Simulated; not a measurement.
# Geometry relaxation, with input and output: ZnSe (part 3 of 3)

ZnSe (P1, 8 atoms in the cell); DFT, PBEsol, plane waves, PAW, no spin polarisation; cutoff 420 eV, 6×4×4 k-mesh, Fermi–Dirac smearing of 0.05 eV. The structure was built on a prototype by a generator.

Geometry of the input (Å; fractional positions):
```
4.4414  -1.9936  0.6386
8.8636  3.9569  1.3172
-0.7765  0.0303  5.6629
Zn 0.1502  0.0597  0.9452
Zn 0.8680  0.4042  0.0153
Se 0.3083  0.1861  0.2388
Se 0.6437  0.3247  0.6850
Zn 0.1817  0.5703  0.9767
Zn 0.8905  0.9070  0.0404
Se 0.3192  0.7010  0.2839
Se 0.6164  0.8398  0.7356
```

## Trajectory as extended XYZ, continued
```
8
Lattice="4.5856 -2.4088 0.5727 8.4048 3.1529 1.2914 -0.8245 0.1788 5.6814" Properties=species:S:1:pos:R:3:forces:R:3 step=4 energy=-34822.82420 pressure_GPa=-0.49
Zn    0.5157   -0.1234    5.6304   -0.3959  -0.3513  -0.0462
Zn    7.4027   -0.5330    1.1765    0.2050   0.0174  -0.0794
Se    2.8130   -0.1826    1.9022    0.1332   0.5499   0.1864
Se    5.0575   -0.5315    4.9062   -0.1417   0.0308   0.0631
Zn    4.7075    1.4834    6.2575   -0.1039  -0.2688   0.0298
Zn   11.6239    1.0972    1.8110    0.4288  -0.2592  -0.1839
Se    7.0886    1.4248    2.5153    0.0741   0.3479  -0.0486
Se    9.3584    1.0729    5.5118   -0.1997  -0.0667   0.0786
8
Lattice="4.6481 -2.5938 0.5717 8.1856 2.7697 1.3390 -0.8070 0.2478 5.6806" Properties=species:S:1:pos:R:3:forces:R:3 step=5 energy=-34823.27205 pressure_GPa=-0.68
Zn    0.5109   -0.1829    5.6877   -0.6995  -0.5217  -0.0510
Zn    7.3766   -0.7579    1.1790    0.4032  -0.0599  -0.1467
Se    2.8384   -0.2706    1.8945    0.2465   0.8663   0.3607
Se    5.0058   -0.8099    4.9360   -0.2272   0.1845   0.0634
Zn    4.5949    1.2272    6.2939   -0.2438  -0.3669   0.0852
Zn   11.4831    0.6966    1.8141    0.7618  -0.4864  -0.3254
Se    6.9968    1.1737    2.5289    0.1360   0.4420  -0.0634
Se    9.2034    0.6360    5.5599   -0.3771  -0.0578   0.0772
8
Lattice="4.6900 -2.7678 0.5683 7.9393 2.3941 1.3757 -0.7919 0.3110 5.6840" Properties=species:S:1:pos:R:3:forces:R:3 step=6 energy=-34823.76286 pressure_GPa=-0.41
Zn    0.4904   -0.2377    5.7461   -0.8984  -0.5767  -0.0512
Zn    7.3353   -0.9717    1.1723    0.5732  -0.1019  -0.2654
Se    2.8508   -0.3499    1.8812    0.3668   1.0335   0.5882
Se    4.9587   -1.0747    4.9515   -0.2630   0.3832   0.0086
Zn    4.4564    0.9663    6.3299   -0.3431  -0.4042   0.1444
Zn   11.2979    0.3007    1.8073    0.9438  -0.6755  -0.4486
Se    6.8646    0.9256    2.5440    0.1494   0.4035   0.0047
Se    8.9978    0.2093    5.6079   -0.5288  -0.0618   0.0192
8
Lattice="4.6575 -2.8717 0.5962 7.6377 2.0739 1.4354 -0.7403 0.3367 5.6866" Properties=species:S:1:pos:R:3:forces:R:3 step=7 energy=-34824.30945 pressure_GPa=1.42
Zn    0.4365   -0.2944    5.8155   -0.2548  -0.3548  -0.0090
Zn    7.2723   -1.1454    1.1282    0.0734   0.0325  -0.0360
Se    2.8528   -0.3674    1.8795    0.1459   0.5152   0.5614
Se    4.8624   -1.2529    4.9656    0.0545   0.4026  -0.1806
Zn    4.2893    0.7036    6.4499   -0.1053  -0.2066   0.0945
Zn   11.0724   -0.0602    1.8177    0.2394  -0.3592  -0.1780
Se    6.6811    0.7282    2.6151   -0.2021   0.0285   0.1317
Se    8.6537   -0.1346    5.7280    0.0491  -0.0582  -0.3840
8
Lattice="4.7132 -2.9007 0.6385 7.7089 1.9434 1.2136 -0.8038 0.1214 5.7624" Properties=species:S:1:pos:R:3:forces:R:3 step=8 energy=-34824.45133 pressure_GPa=-0.31
Zn    0.3601   -0.5922    5.8829    0.0168  -0.0161  -0.0629
Zn    7.3863   -1.1888    0.9989   -0.0204  -0.0754   0.0428
Se    2.8687   -0.2773    1.8896    0.0191   0.0474  -0.0765
Se    4.8594   -1.5211    5.0007    0.0243  -0.0334   0.0482
Zn    4.2201    0.3821    6.4938   -0.0443  -0.0419  -0.0287
Zn   11.2281   -0.2310    1.6155    0.0069   0.0045   0.0439
Se    6.7283    0.6888    2.5035    0.0122   0.0526  -0.0681
Se    8.7266   -0.5644    5.5948   -0.0146   0.0623   0.1013
8
Lattice="4.7162 -2.9370 0.6641 7.6941 1.9335 1.1557 -0.7895 0.0465 5.6509" Properties=species:S:1:pos:R:3:forces:R:3 step=9 energy=-34824.46910 pressure_GPa=-0.10
Zn    0.3776   -0.6808    5.7616   -0.0058  -0.0028  -0.0019
Zn    7.3725   -1.2311    1.0137    0.0028   0.0020   0.0041
Se    2.8740   -0.2608    1.8729   -0.0020   0.0073   0.0233
Se    4.8756   -1.6518    4.9028    0.0009  -0.0034  -0.0240
Zn    4.2250    0.2857    6.3363   -0.0032   0.0015  -0.0001
Zn   11.2187   -0.2639    1.5950    0.0029  -0.0030  -0.0026
Se    6.7199    0.7046    2.4508   -0.0010   0.0048   0.0190
Se    8.7231   -0.6828    5.4801    0.0053  -0.0064  -0.0178
8
Lattice="4.7259 -2.9347 0.6708 7.7211 1.9316 1.1246 -0.7849 0.0144 5.5663" Properties=species:S:1:pos:R:3:forces:R:3 step=10 energy=-34824.47451 pressure_GPa=-0.04
Zn    0.3834   -0.7129    5.6805   -0.0008   0.0003   0.0000
Zn    7.3938   -1.2293    1.0030    0.0012  -0.0002   0.0000
Se    2.8861   -0.2511    1.8654   -0.0013   0.0027   0.0237
Se    4.8911   -1.6910    4.8181    0.0015  -0.0033  -0.0234
Zn    4.2440    0.2528    6.2423   -0.0010   0.0010   0.0002
Zn   11.2544   -0.2636    1.5660    0.0004   0.0004  -0.0004
Se    6.7464    0.7143    2.4278   -0.0010   0.0029   0.0233
Se    8.7519   -0.7248    5.3805    0.0011  -0.0038  -0.0234
8
Lattice="4.7262 -2.9342 0.6716 7.7218 1.9253 1.1091 -0.7822 0.0024 5.5169" Properties=species:S:1:pos:R:3:forces:R:3 step=11 energy=-34824.47633 pressure_GPa=-0.03
Zn    0.3863   -0.7248    5.6321    0.0000  -0.0002   0.0000
Zn    7.3942   -1.2319    0.9962   -0.0002   0.0001   0.0001
Se    2.8879   -0.2487    1.8661    0.0024   0.0013  -0.0096
Se    4.8925   -1.7079    4.7622   -0.0024  -0.0011   0.0094
Zn    4.2471    0.2379    6.1865    0.0001  -0.0002   0.0002
Zn   11.2550   -0.2692    1.5510    0.0001   0.0000  -0.0003
Se    6.7488    0.7139    2.4205    0.0021   0.0011  -0.0090
Se    8.7534   -0.7452    5.3168   -0.0021  -0.0009   0.0092
8
Lattice="4.7297 -2.9372 0.6715 7.7259 1.9231 1.1032 -0.7825 -0.0013 5.5020" Properties=species:S:1:pos:R:3:forces:R:3 step=12 energy=-34824.47656 pressure_GPa=-0.01
Zn    0.3870   -0.7292    5.6172    0.0001  -0.0001  -0.0001
Zn    7.3987   -1.2351    0.9935    0.0000   0.0000   0.0001
Se    2.8911   -0.2486    1.8630    0.0004   0.0003  -0.0009
Se    4.8946   -1.7157    4.7476   -0.0004  -0.0002   0.0009
Zn    4.2499    0.2323    6.1687    0.0000  -0.0001  -0.0001
Zn   11.2616   -0.2735    1.5451    0.0000   0.0001   0.0001
Se    6.7540    0.7129    2.4146    0.0005   0.0004  -0.0008
Se    8.7576   -0.7541    5.2992   -0.0005  -0.0004   0.0008
8
Lattice="4.7297 -2.9372 0.6715 7.7259 1.9231 1.1032 -0.7825 -0.0013 5.5020" Properties=species:S:1:pos:R:3:forces:R:3 step=13 energy=-34824.50497 pressure_GPa=0.27
Zn    0.3870   -0.7292    5.6172    0.0001   0.0000  -0.0003
Zn    7.3987   -1.2351    0.9935    0.0000  -0.0001   0.0003
Se    2.8911   -0.2486    1.8630    0.0006   0.0004  -0.0024
Se    4.8946   -1.7157    4.7476   -0.0007  -0.0003   0.0024
Zn    4.2499    0.2323    6.1687    0.0000   0.0000  -0.0003
Zn   11.2616   -0.2735    1.5451    0.0000   0.0000   0.0003
Se    6.7540    0.7129    2.4146    0.0008   0.0004  -0.0024
Se    8.7576   -0.7541    5.2992   -0.0007  -0.0004   0.0024
8
Lattice="4.7722 -2.9817 0.6775 7.7490 1.8702 1.1044 -0.7804 -0.0027 5.4827" Properties=species:S:1:pos:R:3:forces:R:3 step=14 energy=-34824.51120 pressure_GPa=0.04
Zn    0.4003   -0.7416    5.5956   -0.0004   0.0001  -0.0004
Zn    7.4415   -1.2946    1.0024   -0.0002  -0.0002   0.0004
Se    2.9085   -0.2723    1.8587    0.0006   0.0001  -0.0027
Se    4.9329   -1.7638    4.7397   -0.0003  -0.0002   0.0022
Zn    4.2745    0.1935    6.1481    0.0003   0.0000  -0.0005
Zn   11.3159   -0.3596    1.5548    0.0001   0.0000   0.0005
Se    6.7832    0.6627    2.4108    0.0005   0.0004  -0.0020
Se    8.8076   -0.8288    5.2918   -0.0007  -0.0001   0.0026
8
Lattice="4.7921 -2.9988 0.6804 7.7600 1.8387 1.1057 -0.7794 -0.0030 5.4756" Properties=species:S:1:pos:R:3:forces:R:3 step=15 energy=-34824.51177 pressure_GPa=0.00
Zn    0.4061   -0.7462    5.5887    0.0000   0.0003   0.0000
Zn    7.4617   -1.3231    1.0060   -0.0003  -0.0001   0.0002
Se    2.9165   -0.2843    1.8580    0.0001   0.0001   0.0001
Se    4.9512   -1.7849    4.7369   -0.0001  -0.0001  -0.0001
Zn    4.2861    0.1733    6.1417    0.0001  -0.0003  -0.0001
Zn   11.3416   -0.4038    1.5589    0.0003   0.0003   0.0000
Se    6.7966    0.6351    2.4110    0.0000  -0.0001  -0.0003
Se    8.8313   -0.8656    5.2895    0.0000  -0.0001   0.0003
8
Lattice="4.7921 -2.9988 0.6804 7.7600 1.8387 1.1057 -0.7794 -0.0030 5.4756" Properties=species:S:1:pos:R:3:forces:R:3 step=16 energy=-34824.51202 pressure_GPa=0.00
Zn    0.4061   -0.7462    5.5887    0.0000   0.0003   0.0000
Zn    7.4617   -1.3231    1.0060   -0.0003  -0.0001   0.0002
Se    2.9165   -0.2843    1.8580    0.0001   0.0001   0.0000
Se    4.9512   -1.7849    4.7369   -0.0002  -0.0001  -0.0001
Zn    4.2861    0.1733    6.1417    0.0001  -0.0003  -0.0002
Zn   11.3416   -0.4038    1.5589    0.0003   0.0003   0.0000
Se    6.7966    0.6351    2.4110    0.0001  -0.0001  -0.0004
Se    8.8313   -0.8656    5.2895    0.0000  -0.0001   0.0004
```

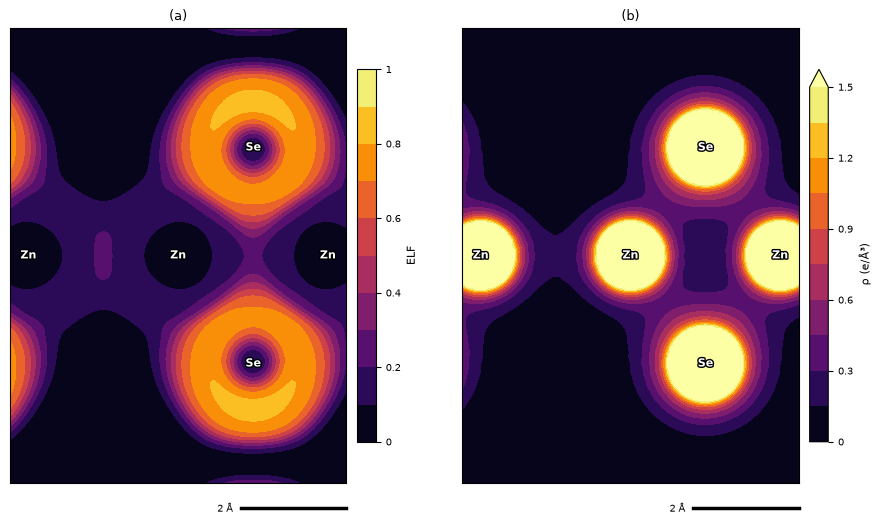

**Figure 1.** (a) ELF; (b) valence electron density on the (011) plane of the calculation cell. Zn–Se (2.50 Å): ρ is about 0.42 e/Å³ halfway; the ELF is about 0.55 at the midpoint. Away from the nuclei the density in this plane falls to 0.008 e/Å³ at its lowest. In a PAW calculation such maps are meaningful between the atoms, not at the nuclei.

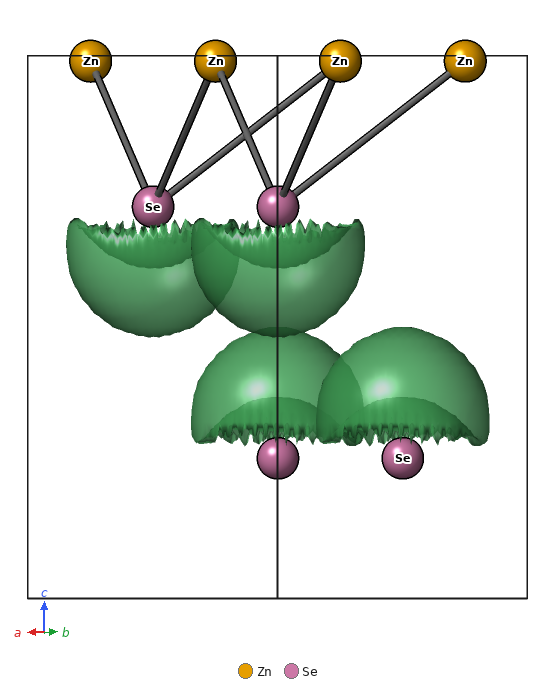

**Figure 2.** Isosurface of the ELF at 0.8 (green), seen along [110]. Only the valence region is drawn (cores and ρ < 0.01 e/Å³ removed). Sticks mark near contacts. The outline is the calculation cell. Values along some short contacts: Zn–Se (2.50 Å): the ELF is about 0.55 at the midpoint.

Cost: the PBEsol relaxation behind this (8 atoms in its input) took 16 min of wall time on 2 threads of Intel Xeon at 2.5 GHz (Skylake/Cascade Lake), with a peak memory of 0.86 GiB. Launch command: `dft run input.yaml --threads 2 --pin off --max-ram 2211MiB --backend cpu --events-out ev --progress --plain --runs-dir out`. The host was shared, and the program was a development build.
